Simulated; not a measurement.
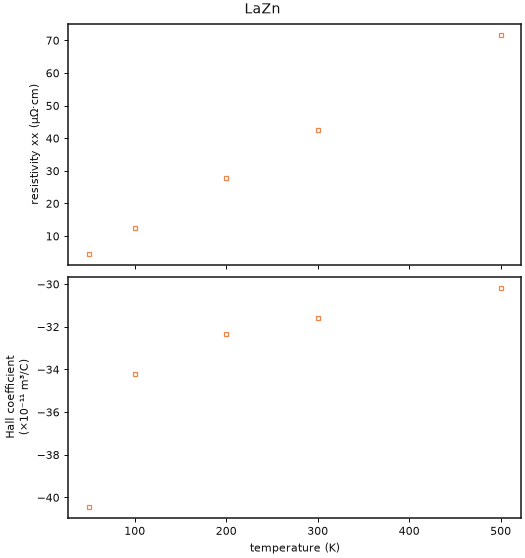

The plot gives the computed resistivity xx and Hall coefficient against temperature for LaZn, space group Pm-3m (No. 221) (cell built by us, not taken from a database).

Cell as given: a = 3.762 Å, b = 3.762 Å, c = 3.762 Å, α = 90.00°, β = 90.00°, γ = 90.00°; 2 atoms.

Method: plane-wave density functional theory, PAW datasets, Methfessel-Paxton smearing 0.2 eV: resistivity and Hall coefficient from the Boltzmann equation with scattering by harmonic phonons alone, displaced supercell. Level: PBE, no spin polarisation.

```csv
setting,value
PAW set,soft_2
wave cutoff,420 eV
k mesh,10×10×10
supercell,"(2, 2, 2)"
fine mesh,20×20×20
```

The resistivity zz equals the resistivity xx.

The numbers behind the figure:

```
temperature (K)  resistivity xx (μΩ·cm)  Hall coefficient (×10⁻¹¹ m³/C)
             50                     4.5                          -40.43
            100                    12.6                          -34.20
            200                    27.7                          -32.36
            300                    42.4                          -31.57
            500                    71.6                          -30.17
```

Note: no spin-orbit coupling, which matters for these elements; not converged in the fine mesh; small supercell, couplings not converged in it.

Time and hardware: the PBE phonon run behind this needed 58 s on 8 threads of Arm Neoverse V2, with a peak memory of 2.5 GiB. Launch command: `dft run input.yaml --threads 8 --pin off --max-ram 15360MiB --backend cpu --events-out ev --progress --plain --runs-dir out`. The host was shared, so the time is rough. The program was a development build.
